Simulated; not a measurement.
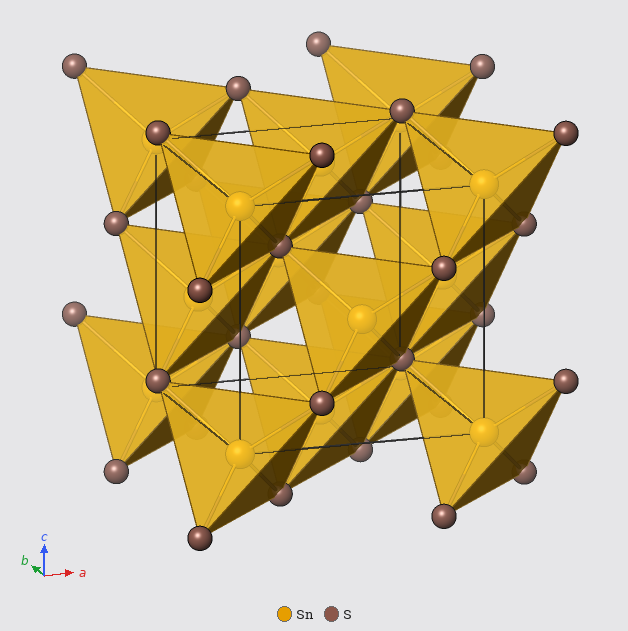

The structure above is drawn in polyhedral style and viewed slightly off an axis. The edges of the drawn cell (a repeat of the simulation cell) are marked. Some neighbours outside the box are added.

SnS, a = 6.480 Å, b = 6.611 Å, c = 6.480 Å, α = 90.00°, β = 90.00°, γ = 90.00°. Strictly the space group is I-4m2 (No. 119, within 0.01 Å). It is a distorted form of a face-centred cubic structure, space group F-43m (No. 216) within 0.25 Å: zinc blende (sphalerite type). The model was built from a structure type filled with these elements by a generator (whether the compound takes this form wasn't checked). The cell was then strained or its atoms displaced on purpose. It was the input of a calculation with the program.

This one geometry was computed with an electronic-structure code (DFT, plane waves, PAW) at three levels of theory: HSE06, r2SCAN and PBE. It was relaxed with r2SCAN and then strained.

How does the band gap change with the level of theory?

PBE: a gap of 0.13 eV, indirect; r2SCAN: a gap of 0.17 eV, indirect; HSE06: a gap of 0.51 eV, indirect.

Collect the results in a table.

| level | cutoff (eV) | k-mesh of the run's cell | gap (eV) | pressure (GPa) |
| --- | --- | --- | --- | --- |
| HSE06 | 420 | 6×6×6 | 0.51 | -0.5 |
| r2SCAN | 500 | 8×8×8 | 0.17 | -0.8 |
| PBE | 420 | 8×8×8 | 0.13 | 0.0 |

Gaps are taken on the k-mesh, the band path or extra points of each run.

Wall times with 2 atoms in the input: PBE single point, 3.9 s; r2SCAN single point, 9.8 s; HSE06 single point, 90 s. They ran on 4 threads of Arm Neoverse N1. Launch command: `dft run input.yaml --threads 4 --pin off --max-ram 3686MiB --backend cpu --events-out ev --progress --plain --runs-dir out`. Each time covers all that its run computed. The hosts were shared, and the program was a development build.
